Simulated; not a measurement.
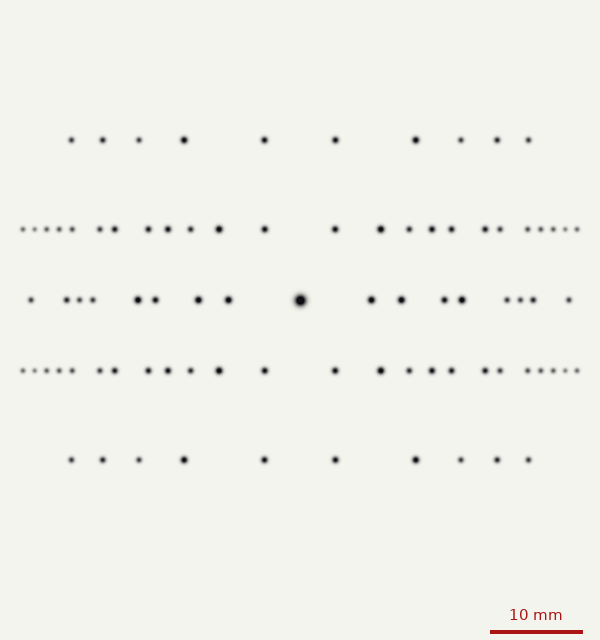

Simulated X-ray rotation photograph: Mo Kα radiation (λ = 0.7107 Å), cylindrical film of radius 28.65 mm unrolled, rotation axis vertical and normal to the beam, kinematic intensities without Lorentz or polarisation factors, the film spanning ±63° about the beam; spots down to d = 0.69 Å.

### Measure the layer lines and find the identity period along the axis.

The first layer line lies 7.8 mm from the equator, so tan ν = 0.271, sin ν = 0.261 and the period is λ/sin ν = 2.72 Å. Further lines follow at 17.6 mm.

The crystal is Ga, space group I4_1/amd (No. 141), a = 5.20 Å, c = 2.72 Å. Structure: coordinates from a relaxation with DFT PBEsol, scalar-relativistic, plane waves, PAW; the starting structure was generated, so it need not be a known form of this composition.

### About which axis was it rotated?

About [001], whose length in the conventional cell is 2.721 Å.

Timing: the PBEsol cell relaxation behind this (2 atoms in its input) needed 2.3 min on one thread (processor not recorded). The program was a development build.
